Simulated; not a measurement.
**Be: density, localisation and related maps**

```
CELL_PARAMETERS angstrom
3.50064 0.00000 0.00000
-1.75032 3.03164 0.00000
0.00000 0.00000 2.15574
ATOMIC_POSITIONS crystal
Be 0.00000 0.00000 0.00000
Be 0.33333 0.66667 0.50000
Be 0.66667 0.33333 0.50000
```

Space group P6/mmm; set up as Be, omega (AlB2-type); a generated structure, not necessarily the stable one; changed on purpose from its base cell (volume × 0.92); computed pressure about 11 GPa in this cell.

The calculation used an electronic-structure code, DFT, RPBE, plane waves (420 eV) with PAW, scalar-relativistic.

Core electrons are frozen (PAW), and the valence fields are smoothed inside the atomic spheres.

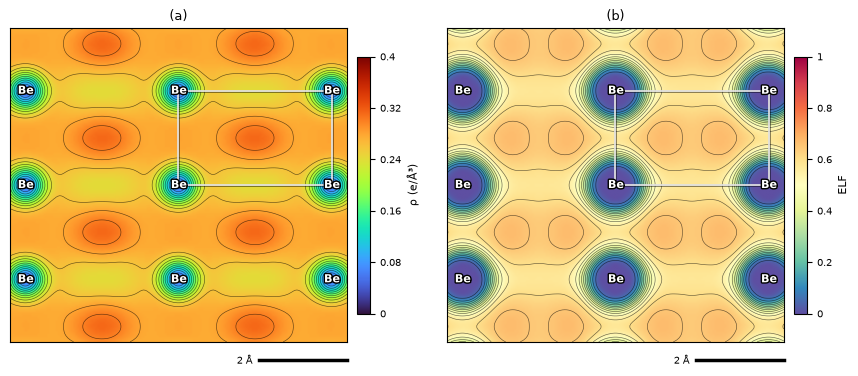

Figure 1. (a) valence electron density; (b) electron localisation function on the (010) plane of the conventional cell.

Read the bonding off the picture.

Answer.
- The plane passes through Be nuclei.
- Be–Be (2.16 Å): ρ is about 0.28 e/Å³ halfway; the ELF reaches about 0.55 near the midpoint.
- Between the atoms the lowest density in this plane is 0.24 e/Å³.

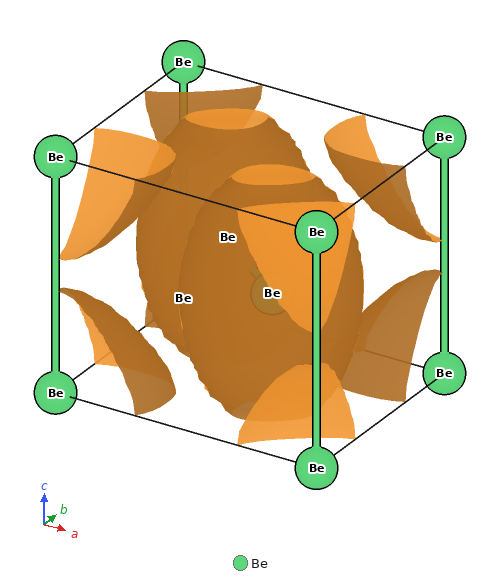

Figure 2. Isosurface of the electron localisation function at 0.55 (orange), seen slightly off an axis. Only the valence region is drawn (cores and ρ < 0.01 e/Å³ removed). Sticks mark near contacts.

Identify the bonds, lone pairs and shells in this picture.

Answer. The surface consists of one network that runs through the whole crystal, counted in one cell of 3 atoms. Any copies at cell faces, edges or corners count once. There are no localised bonds or lone pairs at this value.


Be–Be (2.02 Å): the ELF peaks at about 0.65 between the atoms.

Metal or insulator at this level of theory?

Answer. It has no gap at the Fermi level in this calculation.

The RPBE equation of state behind this (3 atoms in its input) needed 0.89 s of wall time on 2 threads of Intel Xeon 6975P-C (Granite Rapids). The host was shared with other jobs. The program was a development build.
